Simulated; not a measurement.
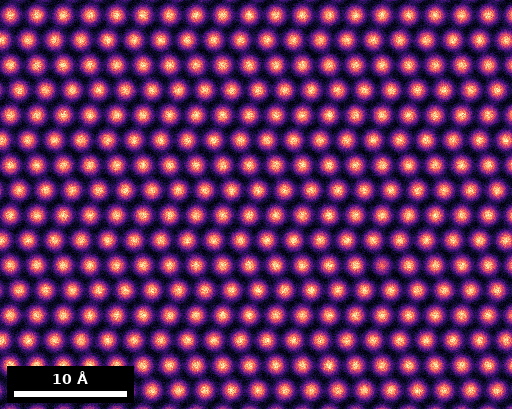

HAADF-like image of Ir (P6_3/mmc, No. 194) along [100]. The image is simulated as a sum over atoms of Z^1.7, blurred by a 1.30 Å probe (no channelling). The probe carries 15 % of its weight in a tail 2.5 times as wide. Shot noise was added.

The sample is 4 repeats (10.9 Å) thick. One point defect was put into the perfect crystal, without relaxing the atoms around it. Brightness is counted from the darkest point of the image. Host structure: the end point of a relaxation with DFT r2SCAN, scalar-relativistic, plane waves, PAW; the starting structure was generated, so it need not be a known form of this composition.

> Where is the defect (in Å from the left and the top edge), and what does its contrast suggest?

At about 34 Å from the left and 24 Å from the top. The column is dimmer, which points to a vacancy or a lighter atom. The column holds 4 atoms (Ir) through the sample, and one Ir atom is missing, so its peak drops to about 70 % of that of its equals.

The r2SCAN cell relaxation behind this (4 atoms in its input) took 2 min of wall time on one thread (processor not recorded). The program was a development build.
